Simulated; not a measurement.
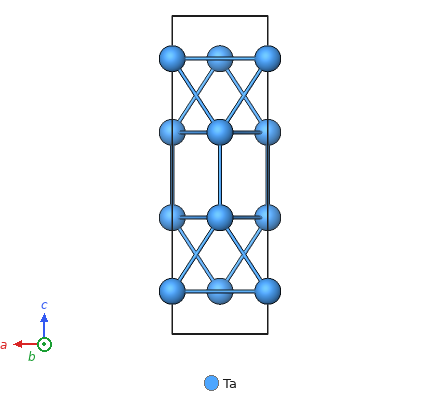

Ta (Fmmm, No. 69): the geometry relaxed with DFT r2SCAN, scalar-relativistic, plane waves, PAW; the starting structure was generated, so it need not be a known form of this composition.

Space group Fmmm (No. 69). a = 3.062 Å, b = 4.829 Å, c = 10.194 Å, α = 90.00°, β = 90.00°, γ = 90.00°
```
atom  site  symmetry       x       y       z
  Ta    8i       mm2  0.0000  0.0000  0.1343
```

What will a Z-contrast image along [010] show? The image is simulated as a sum over atoms of Z^1.7, blurred by a 0.96 Å probe (no channelling). The probe carries 25 % of its weight in a tail 2.5 times as wide. The display is stretched by a gamma of 0.65; percentages refer to the linear signal. Shot noise and the speckle of an amorphous layer were added.

The columns repeat on a rectangular net of 1.53 × 5.10 Å (plane group p2mm). All columns are alike (Ta). The shortest distance between visible columns is 1.53 Å in projection. Along the beam the structure repeats every 4.83 Å (by the cell; the image doesn't show it).

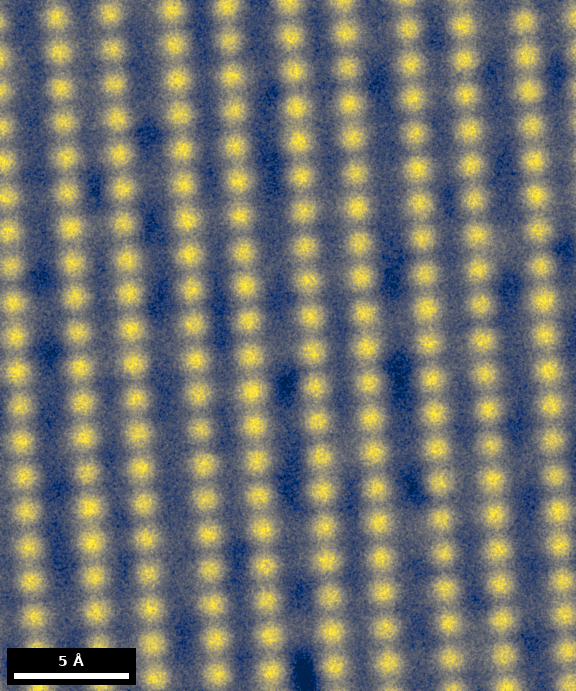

The simulated image.

Time and hardware: the r2SCAN cell relaxation behind this (2 atoms in its input) needed 13 min (wall time) on one thread (processor not recorded). The program was a development build.
